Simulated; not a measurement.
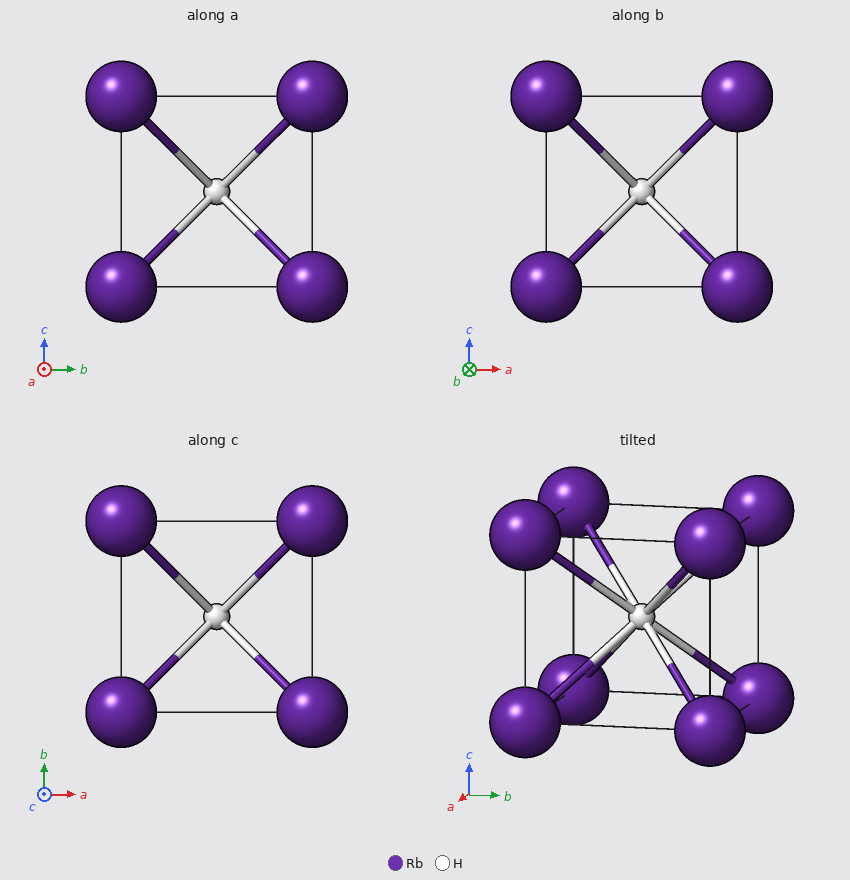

The figure gives a ball-and-stick picture of the atoms, viewed along the a axis, along the b axis, along the c axis and slightly off an axis. The unit cell is drawn as a box.

Lattice parameters: a = 3.581 Å, b = 3.581 Å, c = 3.568 Å, α = 90.00°, β = 90.00°, γ = 90.00°. Put a along x and b in the xy plane.

**Express the structure as a POSCAR file.**

```
Rb H
1.0
     3.581    0.000    0.000
     0.000    3.581    0.000
     0.000    0.000    3.568
Rb H
1 1
Direct
  0.0000 0.0000 0.0000
  0.5000 0.5000 0.5000
```

The initial geometry was a structure type filled with these elements by a generator (whether the compound takes this form wasn't checked). The cell was then strained or its atoms displaced on purpose. It went into a calculation with the program.

The PBE single point behind this (2 atoms in its input) took 0.73 s of wall time on 4 threads (processor not recorded). The program was a development build.
